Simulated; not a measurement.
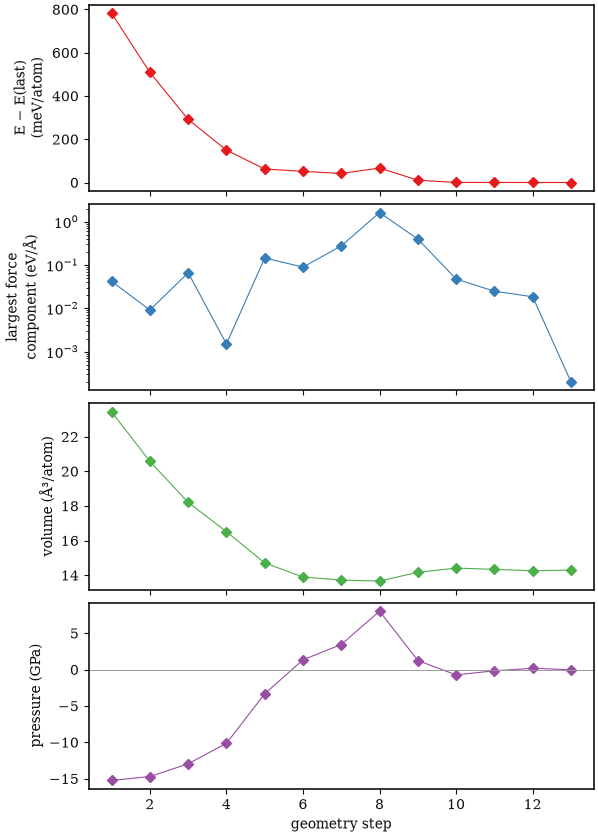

History of a geometry optimisation. Si (R-3m, 3 atoms in the cell); DFT r2SCAN, scalar-relativistic, plane waves, PAW; cutoff 500 eV, 6×6×6 k-mesh, Gaussian smearing of 0.1 eV. Atoms and cell relax. A closing SCF on a freshly chosen basis isn't drawn.

The optimisation met its thresholds at geometry 13, counting the start as the first. The energy fell by about 780 meV/atom from the first step to the last. Step 8 went uphill and was rejected by the line search. The largest force component goes from about 0.042 eV/Å at the start to 2 × 10⁻⁴ eV/Å at the end, with a peak of 1.6 eV/Å at step 8. The volume shrinks from 23.4 to 14.3 Å³ per atom (−39 %), overshooting to 13.7 at step 8, as the pressure goes from −15 GPa to about 0 GPa.

Time and hardware: the r2SCAN cell relaxation behind this (3 atoms in its input) took 96 s (wall time) on one thread (processor not recorded). The program was a development build.
